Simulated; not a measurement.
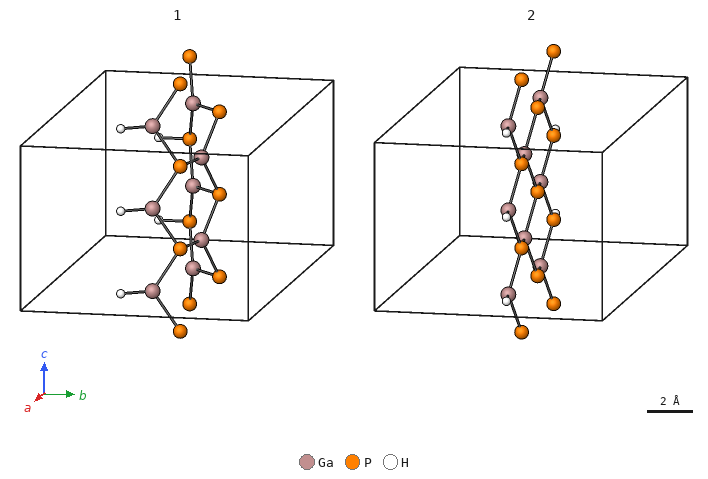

Two geometries of a wire of composition Ga3P3H2, drawn at one scale. One is the start of a relaxation, the other its converged end. Style: ball-and-stick. Shown: the 2 repeat of the cell, with the vacuum cut short, slightly off an axis.

These are results of DFT PBEsol, scalar-relativistic, plane waves, PAW, not measurements. Set-up: plane-wave cutoff 420 eV; k-point mesh 1 × 1 × 14; occupations gaussian; smearing width 0.05 eV; no spin polarisation; cell relaxed at fixed a, b, alpha, beta, gamma; force threshold 0.02 eV/Å; at most 45 steps.

Q: Which geometry has the lower energy?

A: Structure 1 is the relaxed one. Case: zigzag ribbon, 3 formula units a period, edges capped with H. An H atom moves most relative to the centre of the atoms: 2.33 Å. Largest moves by element: H 2.33 Å, P 1.63 Å, Ga 1.41 Å. Along the periodic axis the drawn cell goes c 7.716 → 7.563 Å (−2.0 %). Some distances before and after: Ga–P 2.257 → 2.295 Å, Ga–P 2.257 → 2.273 Å, Ga–H 1.570 → 1.555 Å, H–P 1.420 → 1.431 Å. Among the angles between lasting bonds that change: Ga–P–Ga 117.5° → 101.0°, Ga–P–H 117.5° → 101.3°, Ga–P–Ga 117.5° → 108.4°. The energy falls by 0.422 eV per cell of the calculation in 20 accepted moves (24 points after the start). Largest force component: 0.46 eV/Å at the start, 0.013 eV/Å at the end. The line search rejected the trial steps at points 6, 14, 18 of the run, counted from 0. The SCF was repeated once at an unchanged geometry on a basis and grid sized afresh for the cell, which shifted the energy by 0.9 meV per cell of the calculation at most. Cost: 8 min on 4 threads of Intel(R) Xeon(R) Processor @ 2.50GHz (Skylake/Cascade Lake) (shared host), peak memory 1.1 GiB.
